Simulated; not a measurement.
WS

Input

```
crystal:
  lattice:
    - [0.0, 2.7432079006, 2.7432079006]
    - [2.7432079006, 0.0, 2.7432079006]
    - [2.7432079006, 2.7432079006, 0.0]
  atoms:
    - { symbol: W, position: [0.0, 0.0, 0.0], spin: 3.28 }
    - { symbol: S, position: [0.5, 0.5, 0.5], spin: -0.17 }
basis:
  ecutwfc: 420
kpoints:
  mp_grid: { grid: [14, 14, 14] }
hamiltonian:
  xc: pbe
  hubbard: { sites: [{ species: W, l: d, u_eff: 6.2 }] }
scf:
  occupations: { method: gaussian, width: 0.1 }
output:
  forces: true
  stress: true
  eigenvalues: true
  populations: true
  write_density: true
  write_potential: true
  elf: true
  volumetric_format: npy
magnetization:
  spin_polarized: true
relax:
  adjacent_minimum: "off"
  f_tol: 0.01
  max_steps: 80
  cell: { stress_tol: 0.05 }
```

Launched as:

```sh
dft run input.yaml --threads 1 --pin off --max-ram 2560MiB --backend cpu --events-out ev --progress --plain --runs-dir out
```

Below, planes, directions and counts refer to the conventional cell (a = 5.48 Å, b = 5.48 Å, c = 5.48 Å, α = 90.00°, β = 90.00°, γ = 90.00°).

Space group Fm-3m; started from the rock salt prototype, which need not be the ambient phase; Hubbard U of 6.2 eV on W d only; spin-polarised.

The calculation used an electronic-structure code, DFT PBE+U, scalar-relativistic, plane waves, PAW.

Predict the valence pseudo-density, electron localisation function and spin density between the atoms.

Answer. W–S (2.74 Å): ρ is about 0.32 e/Å³ halfway; the ELF peaks at about 0.85 in the valence shell of S, 0.8 Å from its nucleus, and is about 0.40 at the midpoint.
The largest spin moments sit on W: +3.0 μB (×4) in one cell of 8 atoms, with smaller moments on other sites: S (up to −0.14 μB): parallel main moments, as they must be, since the calculation's own cell holds one magnetic site. The cell of the calculation (2 atoms) carries 4.0 μB of net spin moment.

Metal or insulator at this level of theory?

Answer. It has no gap at the Fermi level in this calculation; for some compounds with open d or f shells that is a failure of the functional, or of the magnetic order tried, and not a property.

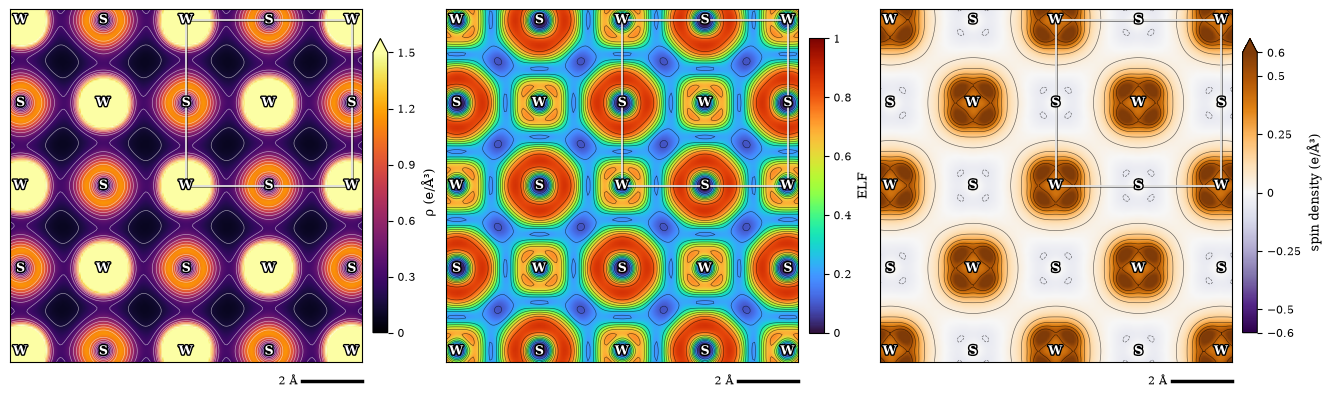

Computed valence pseudo-density, electron localisation function and spin density on the (100) plane of the conventional cell, in this order. 

In a PAW calculation such maps are meaningful between the atoms, not at the nuclei.

Timing: the PBE+U cell relaxation behind this (2 atoms in its input) needed 36 s of wall time on one thread of Arm Neoverse V2, with a peak memory of 0.47 GiB. The host was shared, and the program was a development build.
